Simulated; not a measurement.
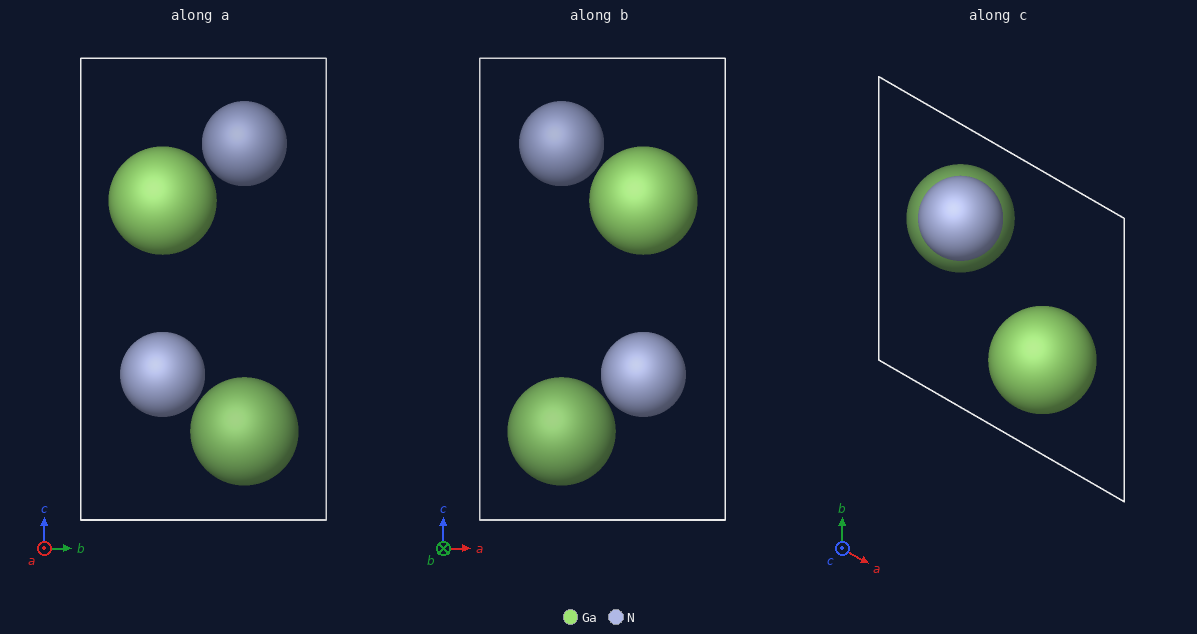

Spheres-only representation of a periodic structure, projected along the a axis, along the b axis and along the c axis. One conventional unit cell is framed, with atoms on its boundary repeated.

Lattice parameters: a = 3.1827 Å, b = 3.1827 Å, c = 5.1849 Å, α = 90.000°, β = 90.000°, γ = 120.000°.

### Transcribe the picture into a CIF in P1 with every atom of the cell, with free fractional coordinates to two decimals.

```cif
data_structure
_symmetry_space_group_name_H-M 'P 1'
_symmetry_Int_Tables_number 1
_cell_length_a 3.1827
_cell_length_b 3.1827
_cell_length_c 5.1849
_cell_angle_alpha 90.000
_cell_angle_beta 90.000
_cell_angle_gamma 120.000
_cell_volume 45.48
loop_
_atom_site_label
_atom_site_type_symbol
_atom_site_fract_x
_atom_site_fract_y
_atom_site_fract_z
_atom_site_occupancy
Ga1 Ga 0.6667 0.3333 0.69 1
Ga2 Ga 0.3333 0.6667 0.19 1
N1 N 0.3333 0.6667 0.82 1
N2 N 0.6667 0.3333 0.32 1
```

The model was built from a structure type filled with these elements by a generator (whether the compound takes this form wasn't checked). This is the structure after a relaxation with the program, DFT, PBEsol, plane waves, PAW.

Timing: the PBEsol relaxation behind this (16 atoms in its input) took 3.3 min of wall time on one NVIDIA H100 GPU, with 2 threads of AMD EPYC 7R13 (Zen 3). The host was shared, so the time is rough. The program was a development build.
